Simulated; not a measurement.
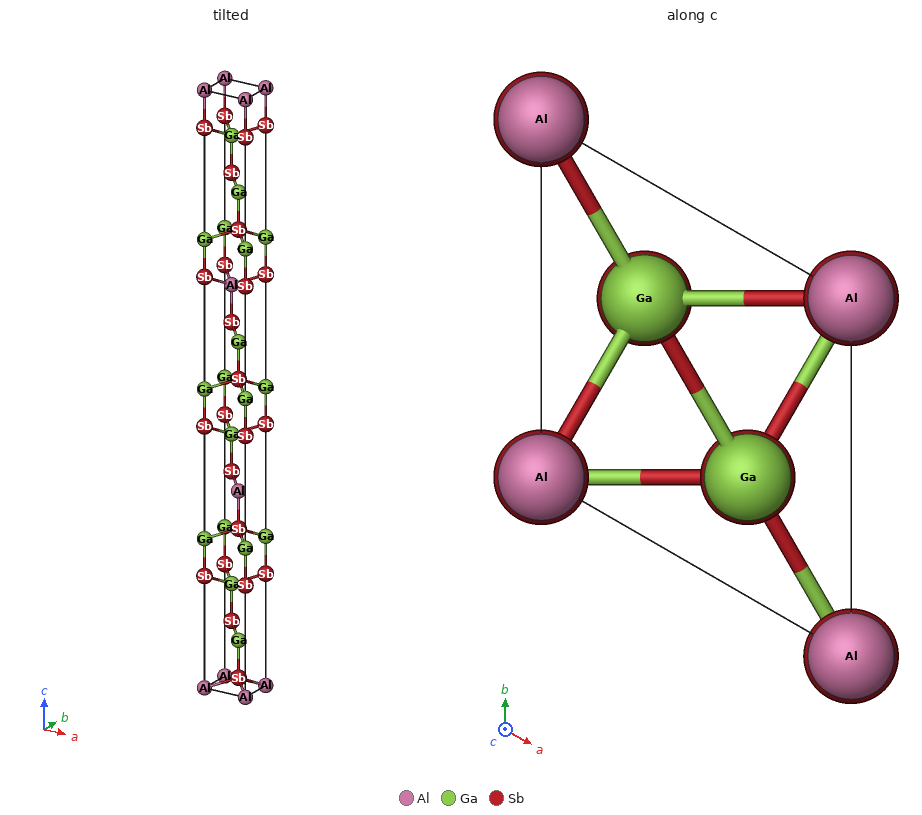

We look at a ball-and-stick model of the crystal slightly off an axis and along the c axis. One conventional unit cell is framed, with atoms on its boundary repeated.

AlGa$_{3}$Sb$_{4}$, space group R3m (No. 160), a = 4.35 Å, b = 4.35 Å, c = 42.53 Å, α = 90.00°, β = 90.00°, γ = 120.00°.

Theory: difference of finished runs, DFT, PBE, plane waves, PAW. Numerical settings: an energy cutoff of 420 eV.

Question: Predict the gap.

Answer: A semiconductor at this level, with a gap of 0.17 eV.

The model was built from a structure type filled with these elements by a generator (whether the compound takes this form wasn't checked). Earlier steps of the study may have refined or changed the cell and positions. The program was used for an electronic-structure calculation on it.
